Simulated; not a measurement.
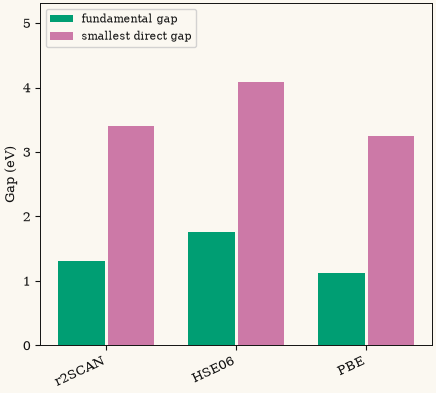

Gaps of BAs, space group I-4m2 (No. 119), 2 atoms in the cell, zincblende type, epitaxial (xy) strain −0.5%, at several levels of theory on one cell (plane waves and PAW; edges over the mesh and the special points).

**How does the gap depend on the level, and does its kind change?**

In rising order: PBE 1.12 eV, r2SCAN 1.31 eV and HSE06 1.77 eV. It is indirect at every level.

Time and hardware: 3 timed runs behind this (inputs of 2 atoms) needed 1.3 to 21 s of wall time each, on 2 threads (processor not recorded). The program was a development build.
